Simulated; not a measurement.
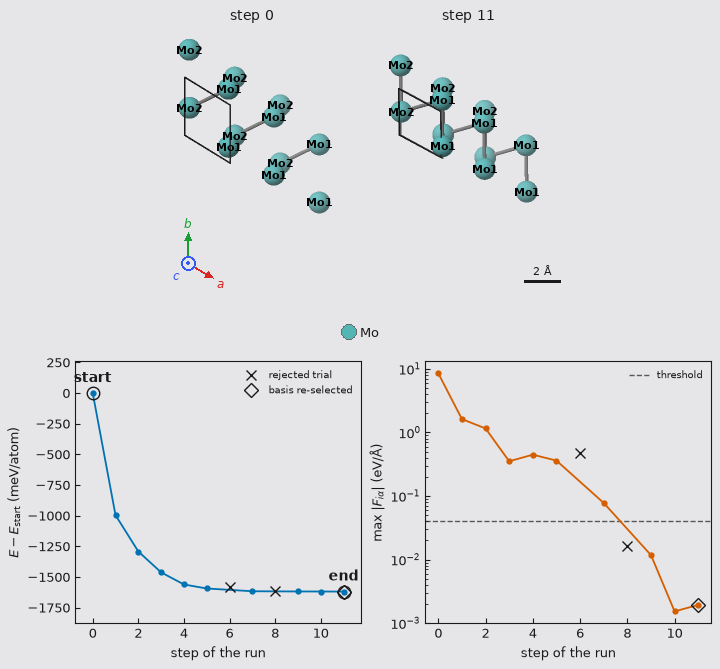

First and last geometry of a relaxation of a crystal of Mo (built on the random type) (coarse preliminary run), with the history of the run. Style: ball-and-stick. Shown: the cell of the calculation, reduced to other axes, repeated 3 × 2 × 1 with one cell outlined, along the c axis. Lengths and directions refer to the drawn axes.

Case: random cell without symmetry.

Computed with an electronic-structure code, DFT PBE, scalar-relativistic, plane waves, PAW.

The input:
```yaml
crystal:
  lattice:
    - [3.2889704311, 0.0, 0.0]
    - [1.5689527903, 2.8091082291, 0.0]
    - [0.0335340358, -1.8310398643, 4.1655248694]
  atoms:
    - { symbol: Mo, position: [0.7361122988, 0.9630228608, 0.8650627665] }
    - { symbol: Mo, position: [0.4771577603, 0.0991377014, 0.5119569281] }
basis:
  ecutwfc: 420
kpoints:
  mp_grid: { grid: [6, 6, 4] }
hamiltonian:
  xc: pbe
scf:
  occupations: { method: gaussian, width: 0.1 }
  lower_state_search: "off"
output:
  forces: true
  stress: true
  eigenvalues: true
relax:
  adjacent_minimum: "off"
  f_tol: 0.04
  max_steps: 70
  cell: { stress_tol: 0.4 }
```

> Did the run converge, and what did it change?

It converged. Over 8 accepted moves (11 points after the start) the energy falls by 1618 meV per atom. Largest force component: 8.5 eV/Å at the start, 0.0019 eV/Å at the end. The pressure goes from 22.52 to 0.17 GPa. The line search rejected the trial steps at points 6, 8 of the run, counted from 0. At 1 point the geometry stayed and the basis and grid were re-selected for the new cell (energy shift of 0.6 meV per atom at most each time). The largest moves relative to the cell, 0.34 Å, are those of Mo1 and Mo2. Mo1 goes along [1 0 1]. The volume changes by −16.8 %, with a 3.218 → 3.020 Å (−6.1 %), b 3.289 → 2.621 Å (−20.3 %), c 4.550 → 5.216 Å (+14.6 %), α 90.4° → 90.0°, β 110.3° → 117.2°, γ 119.2° → 115.7°. Among the contacts that change: Mo1–Mo2 1.909 → 2.694 Å, Mo1–Mo2 (another image) 3.492 → 2.720 Å, Mo1–Mo1 3.289 → 2.621 Å, Mo1–Mo1 (another image) 3.294 → 3.021 Å. New near contacts form: Mo1–Mo2 (3.49 → 2.72 Å). Bond angles that change, for instance: Mo2–Mo1–Mo2 94.3° → 67.8°, Mo2–Mo1–Mo2 143.0° → 151.0°, Mo2–Mo1–Mo2 115.9° → 119.6°. The space group (tolerance 0.01 Å) goes from P-1 (No. 2) to C2/c (No. 15).

Cost: the PBE cell relaxation behind this (2 atoms in its input) took 10 s of wall time on 4 threads (processor not recorded). The program was a development build.
